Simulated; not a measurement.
K3As

Input file:

```
crystal:
  lattice:
    - [-0.1073906377, 3.9197582758, 3.9197582758]
    - [3.9197582758, -0.1073906377, 3.9197582758]
    - [3.9197582758, 3.9197582758, -0.1073906377]
  atoms:
    - { symbol: K, position: [0.2494520589, 0.2494520589, 0.2494520589] }
    - { symbol: K, position: [0.7505479411, 0.7505479411, 0.7505479411] }
    - { symbol: K, position: [0.5, 0.5, 0.5] }
    - { symbol: As, position: [0.0, 0.0, 0.0] }
kpoints:
  mp_grid: { grid: [4, 4, 4] }
  band_path:
    path:
      - [0.0, 0.0, 0.0]
      - [0.5, 0.0, 0.5]
      - [0.625, 0.25, 0.625]
      - [0.375, 0.375, 0.75]
      - [0.5, 0.5, 0.5]
      - [0.5, 0.25, 0.75]
      - [0.0, 0.5, 0.5]
    npoints: 1
hamiltonian:
  xc: hse06
scf:
  occupations: { method: fixed }
  n_extra_bands: 5
output:
  forces: true
  stress: true
  eigenvalues: true
  write_density: true
  write_potential: true
  elf: true
  volumetric_format: npy
```

Launched as:

```sh
dft run input.yaml --threads 2 --pin off --max-ram 2211MiB --backend cpu --events-out ev --progress --plain --runs-dir out
```

Below, planes, directions and counts refer to the conventional cell (a = 5.70 Å, b = 5.70 Å, c = 13.39 Å, α = 90.00°, β = 90.00°, γ = 120.00°).

Space group R-3m; started from the cubic alkali pnictide (D0_3 / full Heusler) prototype, which need not be the ambient phase; changed on purpose from its base cell (shear 111 strain -4.0%).

Computed with DFT, HSE06, plane waves, PAW.

In a PAW calculation such maps are meaningful between the atoms, not at the nuclei.

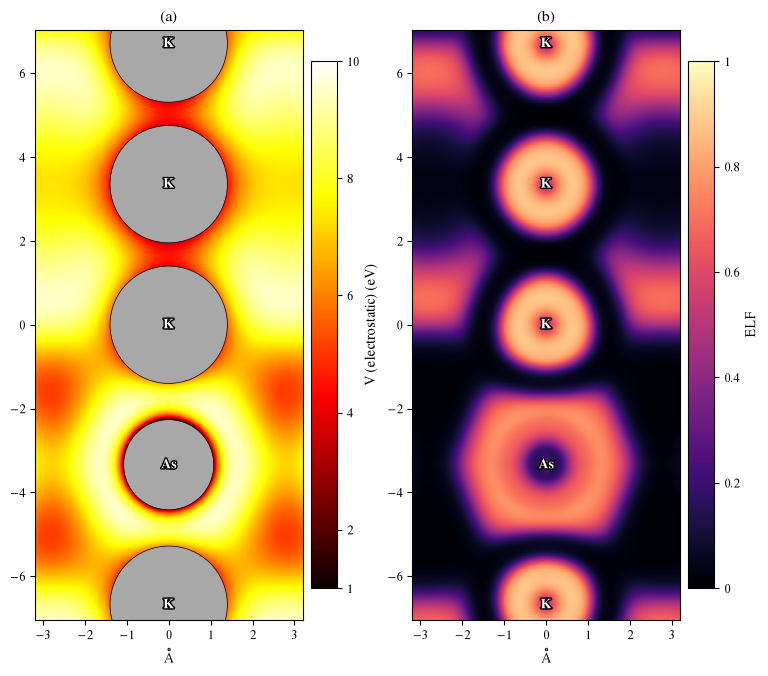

Figure 1. (a) electrostatic potential energy of an electron; (b) electron localisation function on the (010) plane of the conventional cell. Grey discs cover the atomic cores in the potential map.

### What do the fields say about this system?

Atoms in the plane: K and As.
K–As (3.34 Å): the ELF peaks at about 0.75 in the valence shell of As, 1.3 Å from its nucleus, and drops to about 0.05 between the two atoms: no shared electron pair shows on this line.
The features right at K lie inside the PAW spheres, where the map follows smoothed inner orbitals and isn't to be read closely.
Outside the cores the potential energy rises away from the atoms and is highest about 1.7 Å from the nearest atoms; its zero is arbitrary.

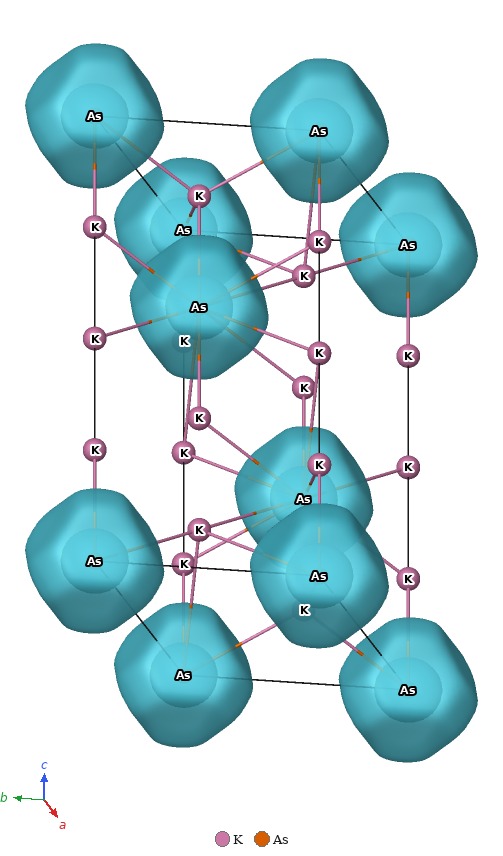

Figure 2. Isosurface of the ELF at 0.65 (cyan), seen at an oblique angle. Core shells and regions of very low density are left out. Sticks mark near contacts.

### Where are the electrons localised?

The surface consists of three regions wrapped around As (the valence shell of each), counted in one cell of 12 atoms. Any copies at cell faces, edges or corners count once.


 K–As (3.47 Å): the ELF peaks at about 0.75 in the valence shell of As, 1.3 Å from its nucleus, and drops to about 0.05 between the two atoms; no localised pair shows between them.

### Does the calculation give a band gap?

It is gapped, with a Kohn–Sham gap of 1.4 eV on the k-point mesh, an upper bound to the gap of this method.

Time and hardware: the HSE06 single point behind this (4 atoms in its input) took 2 min of wall time on 2 threads of Intel Xeon Platinum 8488C (Sapphire Rapids). The host was shared, so the time is rough. The program was a development build.
